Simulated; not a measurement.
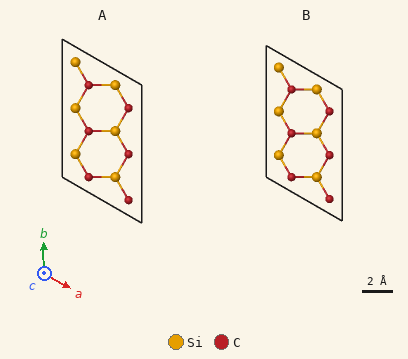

Two geometries of a slab of composition SiC, drawn at one scale. One is the start of a relaxation, the other its converged end. The picture is a ball-and-stick view of the 2 × 3 repeat of the cell, outlined in the plane, without the vacuum, seen along the c axis.

These are results of DFT, PBE, plane waves, PAW, not measurements. Set-up: plane-wave cutoff 420 eV; k-point mesh 12 × 12 × 1; occupations fermi dirac; smearing width 0.02 eV; no spin polarisation; cell and atoms relaxed; force threshold 0.005 eV/Å.

Question: Which of the two is the end point?

Answer: Structure A is the relaxed one. The largest moves relative to the cell and the layer's centre, 0.20 Å, are those of Si and C atoms. Largest moves by element: Si 0.20 Å, C 0.20 Å. In the plane the drawn cell goes a 5.904 → 6.193 Å (+4.9 %), b 8.857 → 9.290 Å (+4.9 %). Near-neighbour distances that change, for instance: C–Si 1.751 → 1.788 Å. Among the angles between lasting bonds that change: C–Si–C 114.9° → 120.0°, Si–C–Si 114.9° → 120.0°. After 3 accepted moves (5 points after the start) the energy has fallen by 0.647 eV per cell of the calculation. The largest force component goes from 1.8 to 0.00073 eV/Å. At 2 points the geometry stayed and the basis and grid were re-selected for the new cell (energy shift of 5.4 meV per cell of the calculation at most each time). The program noted that it reset the height of the cell.

Time and hardware: the PBE relaxation behind this (2 atoms in its input) took 27 s (wall time) on one NVIDIA H100 GPU, with 2 threads of AMD EPYC 7R13 (Zen 3). The host was shared with other jobs. The program was a development build.
